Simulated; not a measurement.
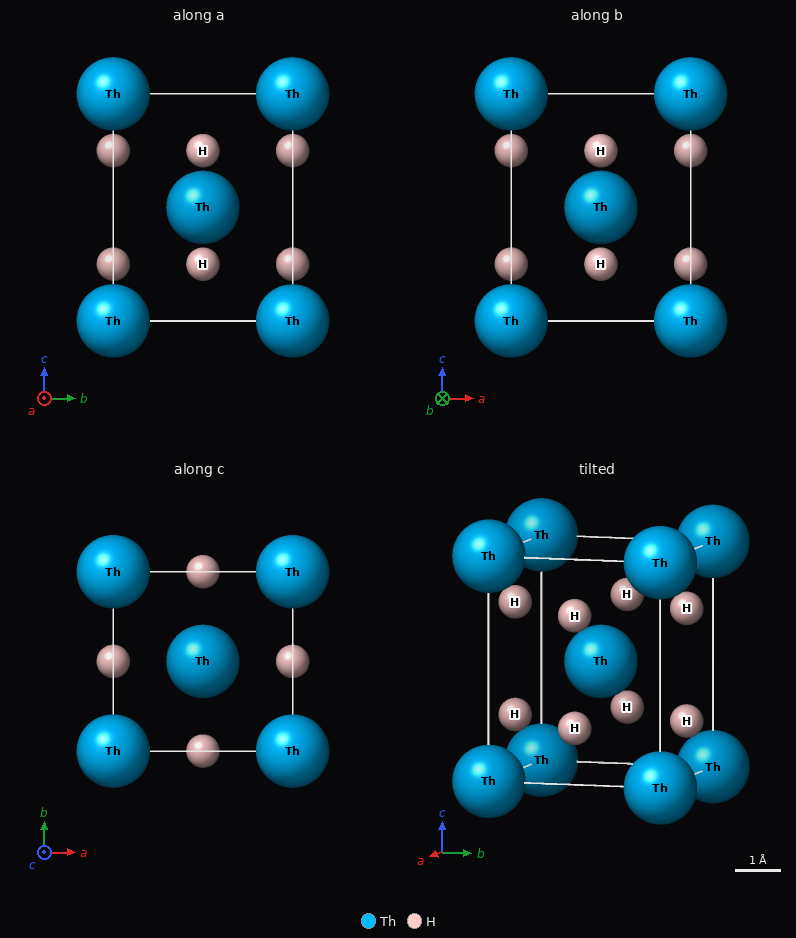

An orthographic spheres-only view of the structure, along the a axis, along the b axis, along the c axis and slightly off an axis. The wireframe shows the conventional unit cell.

Lattice parameters: a = 4.0157 Å, b = 4.0157 Å, c = 5.0839 Å, α = 90.000°, β = 90.000°, γ = 90.000°.

**Give the structure in the form of a CIF with its space group and independent sites.**

```cif
data_structure
_symmetry_space_group_name_H-M 'I 4/m m m'
_symmetry_Int_Tables_number 139
_cell_length_a 4.0157
_cell_length_b 4.0157
_cell_length_c 5.0839
_cell_angle_alpha 90.000
_cell_angle_beta 90.000
_cell_angle_gamma 90.000
_cell_volume 81.98
loop_
_atom_site_label
_atom_site_type_symbol
_atom_site_symmetry_multiplicity
_atom_site_Wyckoff_symbol
_atom_site_fract_x
_atom_site_fract_y
_atom_site_fract_z
_atom_site_occupancy
Th1 Th 2 a 0.0000 0.0000 0.0000 1
H1 H 4 d 0.5000 0.0000 0.7500 1
```

Starting structure: a structure type known for this compound. It was relaxed at fixed volume with DFT r2SCAN, scalar-relativistic, plane waves, PAW.

Time and hardware: a run of the r2SCAN fixed-volume relaxation behind this (3 atoms in its input) took 12 s on 4 threads of Arm Neoverse V2, with a peak memory of 0.54 GiB. The host was shared, so the time is rough. The program was a development build.
